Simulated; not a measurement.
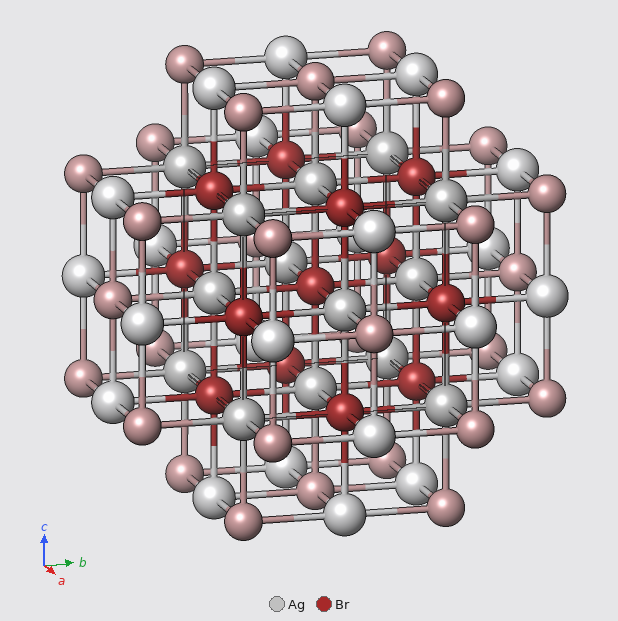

The figure gives a ball-and-stick picture of the atoms, viewed slightly off an axis. The wireframe shows the conventional unit cell. Outside the box, the atoms bonded to those within are drawn, in fainter colours.

AgBr, rock salt (NaCl type), space group Fm-3m (No. 225), a = 5.785 Å, b = 5.785 Å, c = 5.785 Å, α = 90.00°, β = 90.00°, γ = 90.00°. The structure was taken from a structure type filled with these elements by a generator (whether the compound takes this form wasn't checked). Earlier steps of the study may have refined or changed the cell and positions. The program was used for an electronic-structure calculation on it.

This one geometry was computed with an electronic-structure code (DFT, plane waves, PAW) at five levels of theory: HSE06, r2SCAN, PBE0, PBE and PBE with spin-orbit coupling. It was relaxed beforehand with r2SCAN.

How does the band gap change with the level of theory?

Answer. PBE with spin-orbit coupling: a gap of 0.59 eV, indirect; PBE: a gap of 0.68 eV, indirect; r2SCAN: a gap of 1.29 eV, indirect; HSE06: a gap of 2.03 eV, indirect; PBE0: a gap of 2.69 eV, indirect.

Collect the results in a table.

Answer.
| level | cutoff (eV) | k-mesh of the run's cell | gap (eV) | pressure (GPa) |
| --- | --- | --- | --- | --- |
| HSE06 | 420 | 6×6×6 | 2.03 | 0.9 |
| r2SCAN | 500 | 8×8×8 | 1.29 | 0.0 |
| PBE0 | 420 | 6×6×6 | 2.69 | 0.9 |
| PBE | 420 | 8×8×8 | 0.68 | 1.2 |
| PBE with spin-orbit coupling | 420 | 8×8×8 | 0.59 | 1.2 |

Gaps are taken on the k-mesh or band path of each run.

Time and hardware: 5 timed runs behind this (inputs of 2 atoms) took 1.5 to 52 s of wall time each (median 6.1 s), on 2 threads (processor not recorded). Of these: PBE band structure, 1.5 s; r2SCAN single point, 2.7 s; PBE0 single point, 49 s; HSE06 single point, 52 s. The times give a sense of scale, and aren't a controlled comparison. The program was a development build.
